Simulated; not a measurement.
```
Ti Ge C
1.0
     3.09452    0.00000    0.00000
    -1.54726    2.67993    0.00000
     0.00000    0.00000   17.83687
Ti Ge C
6 2 4
Direct
  0.00000 0.00000 0.50000
  0.00000 0.00000 0.00000
  0.66667 0.33333 0.63550
  0.33333 0.66667 0.13550
  0.66667 0.33333 0.86450
  0.33333 0.66667 0.36450
  0.00000 0.00000 0.75000
  0.00000 0.00000 0.25000
  0.33333 0.66667 0.57220
  0.66667 0.33333 0.07220
  0.33333 0.66667 0.92780
  0.66667 0.33333 0.42780
```

Space group P6₃/mmc; built by placing these elements on a known structure type; not relaxed (largest force 0.8 eV/Å); computed pressure about −2 GPa in this cell; computed without spin polarisation.

The calculation used an electronic-structure code, DFT, PAW plane waves, r2SCAN.

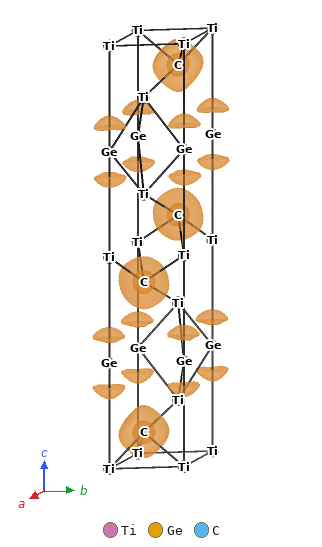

Ti$_{3}$GeC$_{2}$. Isosurface of the ELF at 0.65 (orange), seen slightly off an axis. Only the valence region is drawn (cores and ρ < 0.01 e/Å³ removed). Sticks mark near contacts.

Core electrons are frozen (PAW), and the valence fields are smoothed inside the atomic spheres.

> Describe the localisation domains.

The ELF exceeds this value in four regions wrapped around C (the valence shell of each) and four pockets between the atoms, centred on no nucleus (multi-centre or interstitial), counted in one cell of 12 atoms. Any copies at cell faces, edges or corners count once.

Values along some short contacts:
Ti–C (2.11 Å): the ELF peaks at about 0.80 in the valence shell of C, 0.7 Å from its nucleus, and is about 0.30 at the midpoint. Ti–Ge (2.71 Å): the ELF is about 0.45 at the midpoint.

> Does the calculation make it a metal, or give it a gap?

It is gapless in this calculation (a metal or semimetal).

Cost: the run behind this (12 atoms in its input) took 81 s (wall time) on one thread of AMD EPYC 9R45 (Zen 5), with a peak memory of 1.1 GiB. The command was `dft run input.yaml --threads 1 --pin off --max-ram 2560MiB --backend cpu --events-out ev --progress --plain --runs-dir out`. The host was shared, so the time is rough. The program was a development build.
